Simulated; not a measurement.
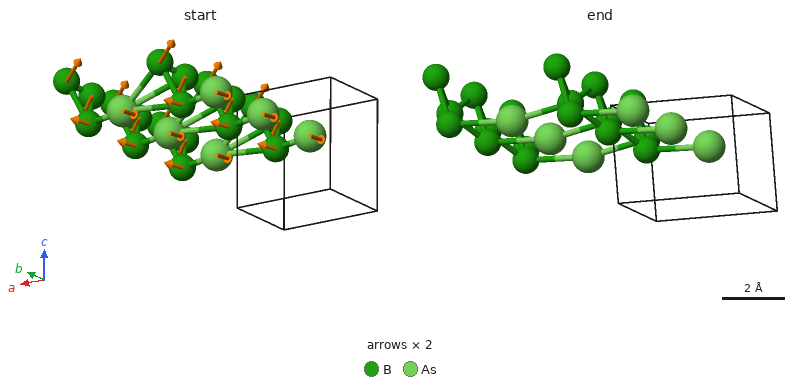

The structure of crystalline B3As (built on the random type) (coarse preliminary run) before (left) and after (right) a relaxation, at one scale. The orange arrows give the displacements (the part carried along by the change of the cell is left out), 2 times their true length.

A ball-and-stick model of the cell of the calculation, repeated 2 × 3 × 1 with one cell outlined, seen from a free direction.

Case: random cell without symmetry.

These are results of DFT PBE, scalar-relativistic, plane waves, PAW, not measurements. Set-up: plane-wave cutoff 420 eV; k-point mesh 4 × 6 × 6; occupations gaussian; smearing width 0.1 eV; no spin polarisation; cell and atoms relaxed; force threshold 0.04 eV/Å; at most 70 steps.

Summarise the run.

Answer. The atom that moves furthest relative to the cell is a B atom (0.65 Å along [−1 1 1]). By element the largest moves are B 0.65 Å, As 0.45 Å. The drawn cell changes as follows: a 4.228 → 5.236 Å (+23.8 %), b 3.220 → 2.834 Å (−12.0 %), c 3.701 → 3.304 Å (−10.7 %), α 87.7° → 90.3°, β 90.2° → 80.0°, γ 106.2° → 105.5°; the volume changes by −3.9 %. Among the contacts that change: B–B 2.662 → 1.730 Å, As–B 2.194 → 3.008 Å, B–B 2.378 → 1.681 Å, B–B 2.361 → 1.686 Å. New near contacts form: B–B (2.36 → 1.69 Å), B–B (2.38 → 1.68 Å). Among the angles between lasting bonds that change: B–B–As 69.0° → 102.4°, B–B–As 78.8° → 109.3°, B–As–B 143.4° → 167.5°. The space group stays P1 (No. 1). Over 15 accepted moves (19 points after the start) the energy falls by 13.054 eV per cell of the calculation. Largest force component: 44 eV/Å at the start, 0.019 eV/Å at the end. The pressure goes from 65.28 to 0.03 GPa. The line search rejected the trial steps at points 12, 14 of the run, counted from 0. The SCF was repeated twice at an unchanged geometry on a basis and grid sized afresh for the cell, which shifted the energy by 50.1 meV per cell of the calculation at most.

Limits of the set-up: the k-point mesh may be coarse for a cell with partly filled bands.

The PBE cell relaxation behind this (4 atoms in its input) took 70 s (wall time) on one thread of Intel Xeon 6975P-C (Granite Rapids), with a peak memory of 0.42 GiB. Launch command: `dft run input.yaml --threads 1 --pin off --max-ram 2560MiB --backend cpu --events-out ev --progress --plain --runs-dir out`. The host was shared, so the time is rough. The program was a development build.
